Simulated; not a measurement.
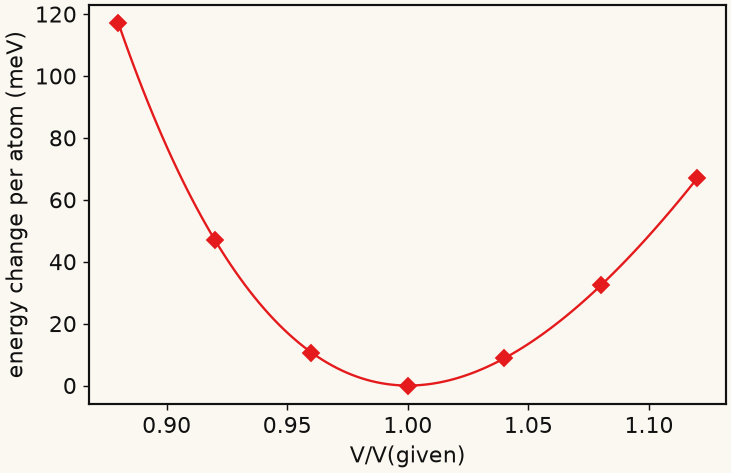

The figure shows the energy change per atom against V/V(given) for Au, space group Pm-3m (No. 221).

The given structure:
```
Au
1.0
     2.77908    0.00000    0.00000
     0.00000    2.77908    0.00000
     0.00000    0.00000    2.77908
Au
1
Direct
  0.00000 0.00000 0.00000
```

Computed with an electronic-structure code: plane-wave DFT, scalar-relativistic PAW made under PBE with cores redone for the functional, no dispersion; the given relaxed cell is scaled uniformly, energy at zero smearing counts from the unscaled cell, pressure at the given Fermi-Dirac smearing is positive in compression. Level: RPBE, no spin polarisation.

wave cutoff 420 eV; smearing width 0.1 eV; k mesh 13×13×13.

V(given) is 21.46 Å³/atom.

From this curve and the settings, what does the calculation give for the pressure at the same points?

The pressure falls from 16.65 GPa at V/V(given) 0.88 to −7.25 GPa at 1.12, and changes sign near 1.00.

```
V/V(given)  pressure (GPa)
      0.88           16.65
      0.92            9.56
      0.96            4.14
      1.00           -0.01
      1.04           -3.15
      1.08           -5.50
      1.12           -7.25
```

Run times: 7 timed runs behind this (RPBE equation of state) needed 0.66 to 0.93 s of wall time each (median 0.67 s), on 2 threads (processor not recorded). The program was a development build.
